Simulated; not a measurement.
# MnF2: what the fields show

Input

```
crystal:
  lattice:
    - [3.3432840138, 0.0, 0.0]
    - [-1.6716420069, 2.895368888, 0.0]
    - [0.0, 0.0, 5.0554759]
  atoms:
    - { symbol: Mn, position: [0.0, 0.0, 0.5], spin: 4.65 }
    - { symbol: F, position: [0.6666666667, 0.3333333333, 0.310073], spin: 0.11 }
    - { symbol: F, position: [0.3333333333, 0.6666666667, 0.689927], spin: 0.11 }
basis:
  ecutwfc: 420
kpoints:
  mp_grid: { grid: [12, 12, 6] }
hamiltonian:
  xc: pbe
scf:
  occupations: { method: gaussian, width: 0.02 }
output:
  forces: true
  stress: true
  eigenvalues: true
  populations: true
  write_density: true
  write_potential: true
  elf: true
  volumetric_format: npy
magnetization:
  spin_polarized: true
relax:
  adjacent_minimum: "off"
  f_tol: 0.001
  max_steps: 60
  cell: { stress_tol: 0.01 }
```

Launched as:

```sh
dft run input.yaml --threads 1 --pin off --max-ram 3072MiB --backend cpu --events-out ev --progress --plain --runs-dir out
```

Below, planes, directions and counts refer to the conventional cell (a = 3.34 Å, b = 3.34 Å, c = 5.11 Å, α = 90.00°, β = 90.00°, γ = 120.00°).

The fields are those of the run's last geometry, not of the input's.

Space group P-3m1; a structure generated by program, which may or may not match a known phase; spin-polarised.

The calculation used DFT PBE, scalar-relativistic, plane waves, PAW.

Core electrons are frozen (PAW), and the valence fields are smoothed inside the atomic spheres.

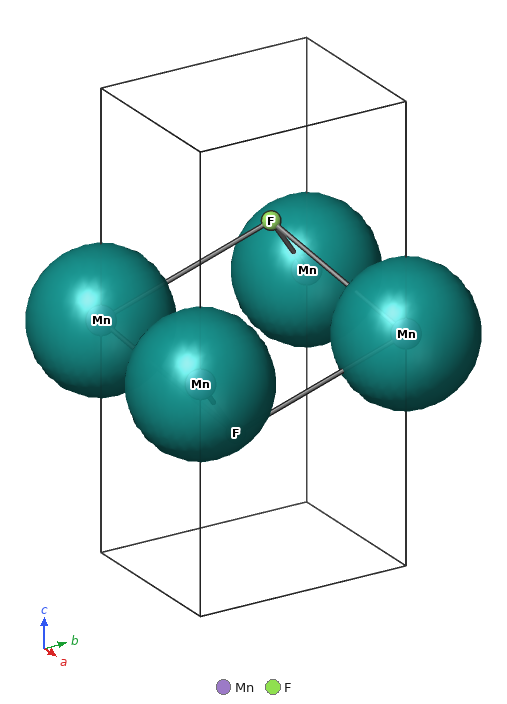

Figure 1. Isosurface of the spin density (up minus down) at +0.4 e/Å³ (teal), seen slightly off an axis. Sticks mark near contacts.

### Which atoms carry the moments, and with what signs?

The largest spin moments sit on Mn: +4.2 μB in one cell of 3 atoms, with smaller moments on other sites: F (up to +0.10 μB): parallel main moments, as they must be, since the calculation's own cell holds one magnetic site. The cell of the calculation (3 atoms) carries 5.0 μB of net spin moment.

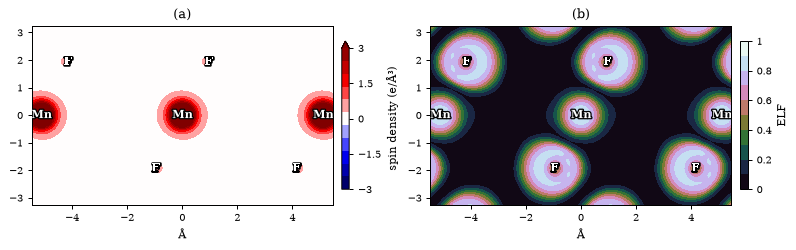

Figure 2. (a) magnetisation density (up minus down); (b) electron localisation function on the (110) plane of the conventional cell.

### Read the bonding off the picture.

- The section cuts through Mn and F sites.
- Mn–F (2.16 Å): the ELF peaks at about 0.80 in the valence shell of F, 0.6 Å from its nucleus, and is about 0.10 at the midpoint: no localised pair shows between them.
- The features right at Mn lie inside the PAW spheres, where the map follows smoothed inner orbitals and isn't to be read closely.

### Does the calculation give a band gap?

It is gapped, with a Kohn–Sham gap of 1.9 eV on the k-point mesh (the band edges may lie off the mesh, which would make the gap smaller).

The PBE cell relaxation behind this (3 atoms in its input) needed 4.8 min on one thread of Intel Xeon Platinum 8259CL (Skylake/Cascade Lake), with a peak memory of 0.52 GiB. The host was shared, so the time is rough. The program was a development build.
